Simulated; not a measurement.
**Run report: MoSe, single-point calculation**

The run: single-point calculation of MoSe (Pm-3m, 2 atoms in the cell). Method and program: DFT r2SCAN, scalar-relativistic, plane waves, PAW, spin-polarised.

The structure was built on a prototype by a generator; it need not be a known phase. It belongs to a series of runs on one base structure; here: large parallel starting moments. Figures and captions count atoms from 1; the log counts them from 0 in places.

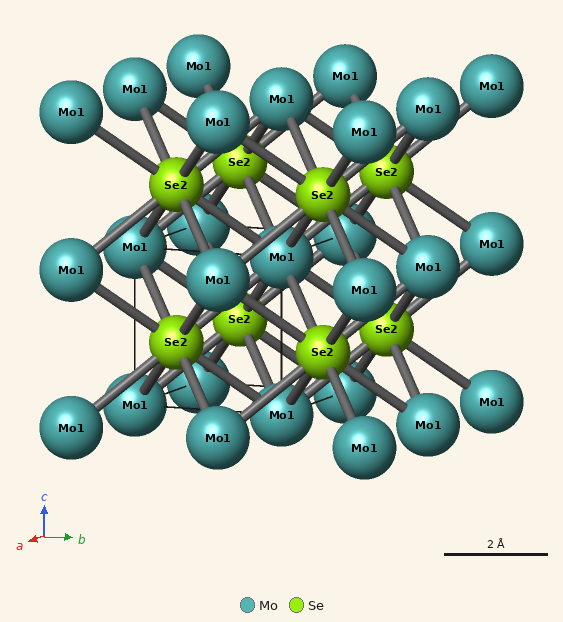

Figure 1. The structure (ball-and-stick view of the cell of the calculation, repeated 2 × 2 × 2, seen slightly off an axis; atoms are numbered from 1 in the order of the input). An atom can appear more than once, as a periodic image.

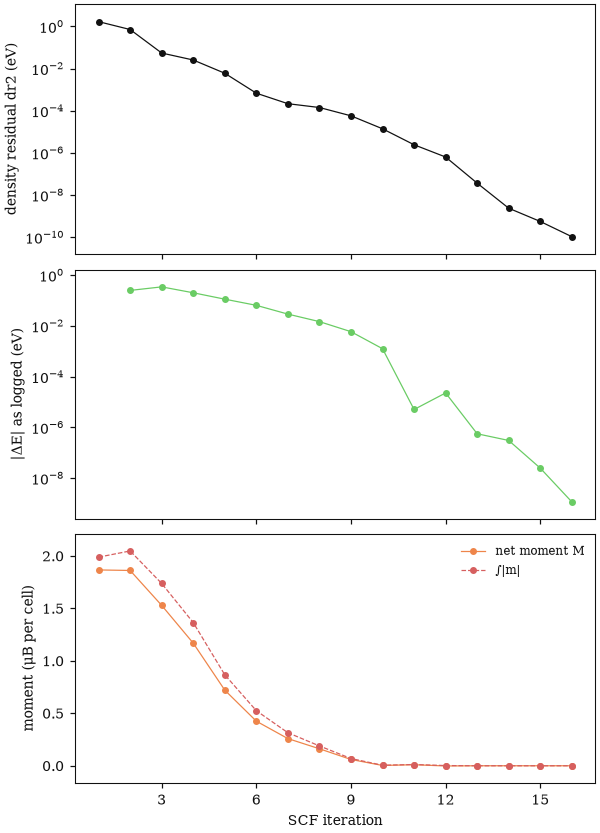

Figure 2. Convergence of the self-consistent field: density residual dr2, size of the energy change and magnetic moment against the SCF iteration. The residual falls at every step. The net moment goes from 1.9 to 0.0 μB per cell, and ∫|m| falls to zero.

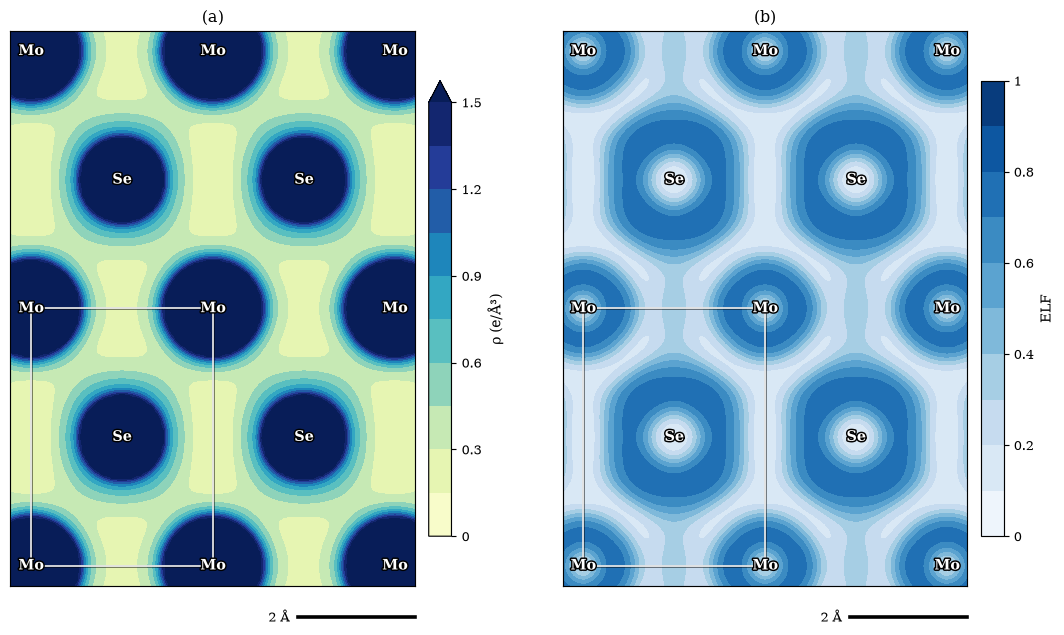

Figure 3. (a) valence pseudo-density; (b) electron localisation function on the (11̄0) plane of the conventional cell. Mo–Se (2.69 Å): ρ is about 0.38 e/Å³ halfway; the ELF is about 0.35 at the midpoint. Away from the nuclei the density in this plane falls to 0.17 e/Å³ at its lowest. The strong features right at Mo lie inside the PAW spheres (semicore, d or f shells) and say nothing about bonding. In a PAW calculation such maps are meaningful between the atoms, not at the nuclei.

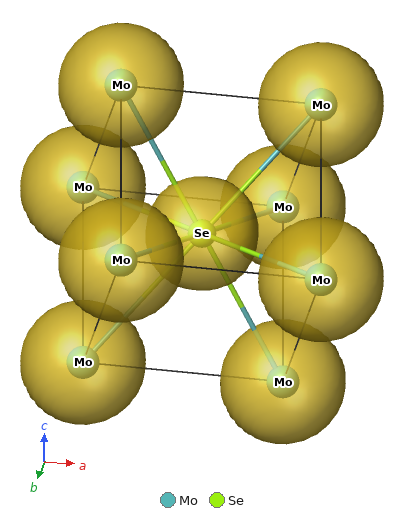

Figure 4. Isosurface of the valence charge density (pseudo) at 0.8 e/Å³ (yellow), seen at an oblique angle. Sticks mark near contacts. The outline is the cell set on symmetry axes. At this value the density breaks into separate islands; it holds about 70 % of the electrons treated as valence (semicore included). It is pinched off along the Mo–Se (2.69 Å) contacts. On the grid the lowest density along these lines, outside the cores, is 0.37 e/Å³ (Mo–Se, 2.69 Å).

The input and output of the run follow.

Input file
```yaml
crystal:
  lattice:
    - [3.107232486, 0.0, 0.0]
    - [0.0, 3.107232486, 0.0]
    - [0.0, 0.0, 3.107232486]
  atoms:
    - { symbol: Mo, position: [0.0, 0.0, 0.0], spin: 3.5 }
    - { symbol: Se, position: [0.5, 0.5, 0.5] }
basis:
  ecutwfc: 500
kpoints:
  mp_grid: { grid: [14, 14, 14] }
hamiltonian:
  xc: r2scan
scf:
  occupations: { method: gaussian, width: 0.1 }
  lower_state_search: "off"
output:
  forces: true
  stress: true
  eigenvalues: true
  populations: true
  write_density: true
  write_potential: true
  elf: true
  volumetric_format: npy
magnetization:
  spin_polarized: true
```

Command:
```bash
dft run input.yaml --threads 1 --pin off --max-ram 2560MiB --backend cpu --events-out ev --progress --plain --runs-dir out
```

Log
```
Engine: dft, x86_64-unknown-linux-gnu
Pseudopotentials: kind: paw
Pseudopotential: Mo, paw, valence charge 14, recommended cutoff 500 eV (meta_gga), Mo.paw
Pseudopotential: Se, paw, valence charge 16, recommended cutoff 500 eV (meta_gga), Se.paw
Functional definition: r2SCAN
  parameter k0 = 0.174
  parameter k1 = 0.065
  parameter a1 = 4.9479
  exchange = r2scan_x(k0 = k0, k1 = k1, a1 = a1)
  correlation = r2scan_c
Crystal: 2 atoms, lattice volume = 30.000 Å³
Basis set: ecut = 500 eV, 751 PW (Γ), exchange–correlation on 96×96×96 points (64 copies of the dense FFT grid, shifted against one another)
Bands: 21, of which v1, the nominal top of the filled ones, is band 15 counted from 1 (14 counted from 0)
Symmetry: 48 space group operations
Space group: Pm-3m (ITA 221), of the structure as read, at distance tolerance 3.1e-5 Å
Magnetic group: BNS 221.92 (UNI 1594), of the structure as read, at distance tolerance 3.1e-5 Å
k-points: 120 of 2744
Non-local potential: Mo, projectors of the file, l = 0: 3, l = 1: 2, l = 2: 2, l = 3: 1
Non-local potential: Se, projectors of the file, l = 0: 2, l = 1: 2, l = 2: 3, l = 3: 1
PAW form: soft (Blöchl's): semilocal exchange-correlation on the pseudo side does not see the compensation charge
PAW frozen core: Mo, regenerated for the run's functional (the file was generated under x = pbe(κ = 0.804, μ = 0.2195149727645171), c = pbe(β = 0.06672455060314922))
PAW frozen core: Se, regenerated for the run's functional (the file was generated under x = pbe(κ = 0.804, μ = 0.2195149727645171), c = pbe(β = 0.06672455060314922))
PAW one-centre angular grid: Mo, 590 points (default); XC on 160 Gauss nodes
PAW one-centre angular grid: Se, 590 points (default); XC on 160 Gauss nodes
Initial density: superposition of atomic densities (chi_scale 0.1, normalization cell)
Starting moments: Σ|m| = 3.5 μB on 1 of 2 sites
Initial wavefunctions: pseudopotential atomic-orbital guess
Functional: x = r2scan, c = r2scan; τ floored in thin density (d = 2e-4 eV/Å³)
SCF iter   1: F=-10444.086404 eV  HF=-10444.920676 eV  |F-HF|=8.34e-1  |Δ(HF+E_count)|=         —  Δρ=6.76e-2 (↑6.76e-2 ↓3.27e-2)  dr2=1.67e0  dr2_τ=8.61e-2  dr2_m=5.21e-1  M=1.867 μB ∫|m|=1.989 μB  β_m=0.30  ethr=3.10e-3  ⟨swp⟩=5.3  Hψ=23653  notcnv=0
preconditioner: auto → none  [metal: Δε(μ)=0.006 eV  Ē_g=11.769 eV  σ=0.100 eV  W_gap=0.04  n_scr=6 (ndim 8)  ℏωp=23.5 eV  f_vac=0.000  D(μ)=1.26/eV (n_scr^D=6)  sad-step TF]
SCF iter   2: F=-10444.664153 eV  HF=-10444.672882 eV  |F-HF|=8.73e-3  |Δ(HF+E_count)|=   2.48e-1  Δρ=5.61e-2 (↑5.61e-2 ↓3.27e-2)  dr2=7.06e-1  dr2_τ=4.82e-3  dr2_m=4.66e-1  M=1.862 μB ∫|m|=2.048 μB  β_m=0.66  ethr=3.10e-3  ⟨swp⟩=2.0  Hψ=8976  notcnv=0  defer=341
Mixer restart at iter 2: flushing history
spin-set hold released at iteration 2 (the charge has settled, or the pull on large starting moments outlasts its swing): the magnetisation degrees of freedom join the quasi-Newton model from the next iteration; the mixer history was flushed
SCF iter   3: F=-10445.197387 eV  HF=-10445.015197 eV  |F-HF|=1.82e-1  |Δ(HF+E_count)|=   3.42e-1  Δρ=2.46e-2 (↑2.46e-2 ↓2.26e-2)  dr2=5.42e-2  dr2_τ=9.35e-3  dr2_m=1.33e-1  M=1.529 μB ∫|m|=1.738 μB  β_m=0.88  ethr=2.35e-3  ⟨swp⟩=2.1  Hψ=8052  notcnv=0  defer=341  κ⁻¹=1.0e0(r=1)
SCF iter   4: F=-10445.304387 eV  HF=-10445.215389 eV  |F-HF|=8.90e-2  |Δ(HF+E_count)|=   2.00e-1  Δρ=1.39e-2 (↑1.39e-2 ↓1.21e-2)  dr2=2.53e-2  dr2_τ=3.60e-3  dr2_m=3.72e-2  M=1.169 μB ∫|m|=1.365 μB  β_m=1.20  ethr=1.81e-4  ⟨swp⟩=2.4  Hψ=11659  notcnv=0  defer=340  κ⁻¹=5.4e-2(r=2)
SCF iter   5: F=-10445.382158 eV  HF=-10445.327500 eV  |F-HF|=5.47e-2  |Δ(HF+E_count)|=   1.12e-1  Δρ=6.40e-3 (↑6.40e-3 ↓4.54e-3)  dr2=5.95e-3  dr2_τ=9.57e-4  dr2_m=6.12e-3  M=0.721 μB ∫|m|=0.867 μB  β_m=1.20  ethr=8.42e-5  ⟨swp⟩=2.0  Hψ=9869  notcnv=0  defer=340  κ⁻¹=7.8e-3(r=3)
SCF iter   6: F=-10445.419742 eV  HF=-10445.391533 eV  |F-HF|=2.82e-2  |Δ(HF+E_count)|=   6.40e-2  Δρ=3.72e-3 (↑3.72e-3 ↓2.43e-3)  dr2=6.74e-4  dr2_τ=2.64e-4  dr2_m=2.35e-3  M=0.425 μB ∫|m|=0.525 μB  β_m=1.20  ethr=1.98e-5  ⟨swp⟩=2.1  Hψ=12078  notcnv=0  defer=341  κ⁻¹=1.9e-3(r=4)
SCF iter   7: F=-10445.434095 eV  HF=-10445.420481 eV  |F-HF|=1.36e-2  |Δ(HF+E_count)|=   2.89e-2  Δρ=1.66e-3 (↑1.66e-3 ↓1.52e-3)  dr2=2.14e-4  dr2_τ=8.79e-5  dr2_m=6.08e-4  M=0.259 μB ∫|m|=0.315 μB  β_m=1.20  ethr=2.25e-6  ⟨swp⟩=3.2  Hψ=11973  notcnv=0  defer=340  κ⁻¹=2.3e-4(r=5)
SCF iter   8: F=-10445.439248 eV  HF=-10445.435034 eV  |F-HF|=4.21e-3  |Δ(HF+E_count)|=   1.46e-2  Δρ=1.41e-3 (↑1.41e-3 ↓1.01e-3)  dr2=1.41e-4  dr2_τ=5.85e-5  dr2_m=3.89e-4  M=0.162 μB ∫|m|=0.189 μB  β_m=1.20  ethr=7.12e-7  ⟨swp⟩=3.4  Hψ=11276  notcnv=0  defer=336  κ⁻¹=2.4e-5(r=6)
SCF iter   9: F=-10445.441786 eV  HF=-10445.440907 eV  |F-HF|=8.79e-4  |Δ(HF+E_count)|=   5.87e-3  Δρ=5.98e-4 (↑3.99e-4 ↓5.98e-4)  dr2=5.69e-5  dr2_τ=7.56e-6  dr2_m=4.30e-5  M=0.060 μB ∫|m|=0.069 μB  β_m=0.99  ethr=4.69e-7  ⟨swp⟩=3.1  Hψ=11515  notcnv=0  defer=335  κ⁻¹=1.9e-5(r=7)
SCF iter  10: F=-10445.442168 eV  HF=-10445.442155 eV  |F-HF|=1.30e-5  |Δ(HF+E_count)|=   1.25e-3  Δρ=2.49e-4 (↑1.54e-4 ↓2.49e-4)  dr2=1.38e-5  dr2_τ=3.49e-7  dr2_m=1.36e-6  M=0.003 μB ∫|m|=0.005 μB  β_m=1.20  ethr=1.90e-7  ⟨swp⟩=2.3  Hψ=9097  notcnv=0  defer=326  κ⁻¹=9.2e-6(r=8)
SCF iter  11: F=-10445.442161 eV  HF=-10445.442150 eV  |F-HF|=1.15e-5  |Δ(HF+E_count)|=   5.03e-6  Δρ=1.24e-4 (↑6.89e-5 ↓1.24e-4)  dr2=2.41e-6  dr2_τ=2.01e-7  dr2_m=1.31e-6  M=0.010 μB ∫|m|=0.012 μB  β_m=0.94  ethr=4.62e-8  ⟨swp⟩=2.3  Hψ=6837  notcnv=0  defer=326  κ⁻¹=1.2e-5(r=8)
SCF iter  12: F=-10445.442172 eV  HF=-10445.442172 eV  |F-HF|=2.34e-7  |Δ(HF+E_count)|=   2.26e-5  Δρ=3.93e-5 (↑3.93e-5 ↓1.88e-5)  dr2=6.31e-7  dr2_τ=2.85e-8  dr2_m=7.30e-8  M=-0.002 μB ∫|m|=0.002 μB  β_m=0.45  ethr=8.05e-9  ⟨swp⟩=3.4  Hψ=10004  notcnv=0  defer=326  κ⁻¹=7.5e-6(r=8)
SCF iter  13: F=-10445.442173 eV  HF=-10445.442173 eV  |F-HF|=2.52e-7  |Δ(HF+E_count)|=   5.56e-7  Δρ=1.46e-5 (↑1.18e-5 ↓1.46e-5)  dr2=3.63e-8  dr2_τ=1.49e-9  dr2_m=2.44e-8  M=0.000 μB ∫|m|=0.000 μB  β_m=1.20  ethr=3.33e-10  ⟨swp⟩=11.3  Hψ=35342  notcnv=0  κ⁻¹=2.4e-6(r=8)
iter 14 did not close the SCF: its close was put off for a magnetic moment that had not settled (scf_convergence_deferred on its scf_iter line)
SCF iter  14: F=-10445.442173 eV  HF=-10445.442173 eV  |F-HF|=7.18e-9  |Δ(HF+E_count)|=   3.03e-7  Δρ=3.69e-6 (↑3.69e-6 ↓2.72e-6)  dr2=2.35e-9  dr2_τ=3.25e-10  dr2_m=2.11e-9  M=0.000 μB ∫|m|=0.000 μB  β_m=1.20  ethr=1.21e-10  ⟨swp⟩=8.2  Hψ=31233  notcnv=0  κ⁻¹=1.8e-6(r=8)
iter 15 did not close the SCF: its close was put off for a magnetic moment that had not settled (scf_convergence_deferred on its scf_iter line)
SCF iter  15: F=-10445.442173 eV  HF=-10445.442173 eV  |F-HF|=2.37e-9  |Δ(HF+E_count)|=   2.46e-8  Δρ=1.13e-6 (↑1.13e-6 ↓1.03e-6)  dr2=5.53e-10  dr2_τ=2.18e-11  dr2_m=1.05e-10  M=0.000 μB ∫|m|=0.000 μB  β_m=0.30  ethr=7.83e-12  ⟨swp⟩=4.9  Hψ=26233  notcnv=0  κ⁻¹=3.0e-7(r=8)
SCF iter  16: F=-10445.442173 eV  HF=-10445.442173 eV  |F-HF|=4.18e-11  |Δ(HF+E_count)|=   1.15e-9  Δρ=4.60e-7 (↑4.60e-7 ↓4.38e-7)  dr2=1.05e-10  dr2_τ=2.54e-12  dr2_m=1.21e-11  M=-0.000 μB ∫|m|=0.000 μB  ethr=1.84e-12  ⟨swp⟩=4.0  Hψ=24056  notcnv=0
WARN: the starting moments were not kept: the SCF closed with an absolute magnetisation of 1.7e-5 μB, where they sum to 3.5 μB in size (1 site). That is at most 0.1 of that sum. Measured as dr2_m measures the in/out step, that magnetisation stands 7.4e-11 eV from none, at or under the dr2_threshold of 1.0e-7 eV: it is no larger than a step whose dr2_m would equal this threshold. The system may hold no moment; this SCF shows only that its start led to no more than that. To try another start: raise the starting moments (crystal.atoms[].spin, magnetization.per_species, magnetization.initial_magnetization, or on a non-collinear deck that types none of these the spinor_matrix: blocks that start its atoms; where the total moment is fixed, keep their sum and leave initial_magnetization as it is; typed ones take the place of any that the run laid by itself, positive ones on a crystal's lanthanoids without a Hubbard term where scf.initial_density.shell_occupations: [] is typed) or, if the notice of its spin-set hold's release reads "site moments contracting" or "site moments show no strong build", lengthen the hold (scf.mixing.spin_hold: { on: { confirm: 4 } }). Each may lead to a state that holds a moment. A second SCF, from the converged charge density, with the starting moments and any scf.initial_density.shell_occupations laid on it anew, would have followed, and was not run: the deck does not ask for one (magnetization.retry_lost_moments is false, the default). To let it run, set magnetization.retry_lost_moments: true and run the deck again, where that key's refused combinations let it; where memory then withholds it, that run's warning says so.
SCF 1 converged in 16 iterations: F = -10445.442173 eV  dr2 = 1.05e-10
  greatest PAW one-centre occupation: 1.000 electrons in one spin orbital (limit 2), on the Se atom at site 1 (counted from 0), in its partial waves of l = 2
this state was not tested for a lower state beside it, because the mixer in use, unlike msr1, does not test its closes by its own steps (another_mixer; see scf.mixing.algorithm and scf.lower_state_search)
SCF converged after 16 iterations
Magnetization: -0.0000 μB (15.0000 up, 15.0000 down)
Absolute magnetization: 0.0000 μB (∫|ρ↑−ρ↓|, with the PAW one-centre terms)
Spin contamination: 0.0000 ħ² per cell (⟨S²⟩ above its minimum at these occupations)
Per-site moments (μB) at R_I (Å): [(-1.2188032962802783e-5, 1.1100136856903635), (2.951973864701059e-6, 1.1100136856903635)]
Free energy (F): -10445.442173 eV
Harris-Foulkes:  -10445.442173 eV  (|F-HF|=4.18e-11)
Internal energy: -10445.433623 eV  (E = F + TS)
E sigma→0 (E₀):  -10445.437898 eV
Entropy (-TS):   -0.008550 eV (-4.275 meV/atom)
Fermi energy:    20.043129 eV
--- Per-component energies (eV) ---
  E_band       = -316.896568
  E_kinetic    = 564.789967
  E_local      = -2515.453819  (includes V_loc(G=0)·N_el)
  E_nonlocal   = -448.678704
  E_hartree    = 1183.213781
  E_xc         = -278.446072
  E_vxc        = -364.484677  (∫ρ·V_xc dr)
  E_paw        = -5144.801072  (= ΣΔE_a)
  E_vpaw       = 58.287111  (= ΣTr[D̂ρ^β])
  E_aug_tail   = -0.000223  (compensation charges beyond the density's cutoff)
  E_vtau       = 22.216396  (kinetic-family band-sum trace: ∫τ·v_τ [+ j·A + Jᵃ·Aᵃ] dr)
  E_ewald      = -3804.071508
  E_core_change = -1.985974  (= ΣΔE_core)
  E_smearing   = -0.008550  (= −TS)
  E_closure    = 0.000000  (closes the sum)
  Σ components = -10445.442173   (vs F -10445.442173, Δ=0.00e0)
--- Forces (eV/Å), atoms counted from 1 ---
  atom   1  Mo    -0.00000000     0.00000000     0.00000000
  atom   2  Se    -0.00000000    -0.00000000     0.00000000
  max |Σ_I F_I| component: 7.41e-30 eV/Å
--- Stress (GPa, compression-positive) ---
        5.426287       0.000000      -0.000000
       -0.000000       5.426287       0.000000
       -0.000000       0.000000       5.426287
  P = ⅓ Tr σ = 5.4263 GPa (54.263 kbar)
--- Band table (eV; the first three rows and the last of 240) ---
  k-point 0 ↑: bands = ["-43.0889", "-30.1133", "-30.1133", "-30.1090", "-30.1090", "-30.1090", "-16.3448", "-16.3448", "-16.3448", "2.3814", "16.0515", "16.0515", "17.9489", "17.9489", "17.9489", "20.7255", "20.7255", "20.7255", "24.3401", "30.1062", "30.1062"]
  k-point 1 ↑: bands = ["-43.0874", "-30.1132", "-30.1128", "-30.1092", "-30.1092", "-30.1090", "-16.3636", "-16.3429", "-16.3429", "2.4549", "15.7406", "16.0921", "17.7761", "17.7761", "18.0028", "20.7418", "20.9450", "20.9450", "24.6959", "29.7781", "30.3172"]
  k-point 2 ↑: bands = ["-43.0834", "-30.1132", "-30.1115", "-30.1096", "-30.1096", "-30.1090", "-16.4158", "-16.3377", "-16.3377", "2.6692", "14.8718", "16.2095", "17.3795", "17.3795", "18.3199", "20.7879", "21.4861", "21.4861", "25.4746", "28.9799", "30.9896"]
  k-point 119 ↓: bands = ["-43.0045", "-30.1154", "-30.1154", "-30.1154", "-30.0984", "-30.0984", "-16.5911", "-16.5911", "-16.5911", "6.7362", "11.7643", "11.7643", "11.7643", "22.5426", "22.5426", "23.1336", "23.1336", "23.1336", "25.0927", "25.0927", "25.0927"]
--- Löwdin populations: 2 sites ---
  site symbol       q [e]    m [muB]
     0     Mo     13.9730    -0.0000
     1     Se     15.8672     0.0000
  spilling = 0.005327 (of n_electrons = 30.000000)
```

File populations.tsv
```
# site	symbol	l	j	q_up	q_dn
# orbitals = lowdin
# n_electrons = 30.000000
# spilling = 0.005327
0	Mo	0_4S	-	0.985269	0.985269
0	Mo	0_5S	-	0.259732	0.259732
0	Mo	1_4P	-	2.996163	2.996163
0	Mo	2_4D	-	2.745348	2.745362
1	Se	0_4S	-	0.844343	0.844343
1	Se	1_4P	-	2.089392	2.089389
1	Se	2_3D	-	4.999841	4.999841
```

Key numbers

```csv
quantity,value
outcome,converged
space group (tolerance 0.01 Å),Pm-3m (221)
electrons treated,30
free energy,−10445.4422 eV
Fermi energy,20.043 eV
gap on the k-point mesh,none (metallic)
net moment of the cell,0.00 μB
integrated absolute moment,0.00 μB
pressure,5.43 GPa
largest force (length of the vector),under 0.001 eV/Å
hardware,"1 thread of Intel Xeon (Granite Rapids), 32 GiB of memory available, shared host"
wall time,18 s
peak memory,0.54 GiB
```

Notes

The electronic state found may not be the lowest one. Warnings of the run: starting moments were lost or changed; no lower state was ruled out. The cell is under a pressure of 5.4 GPa at this level, so it is not at its volume of zero pressure.
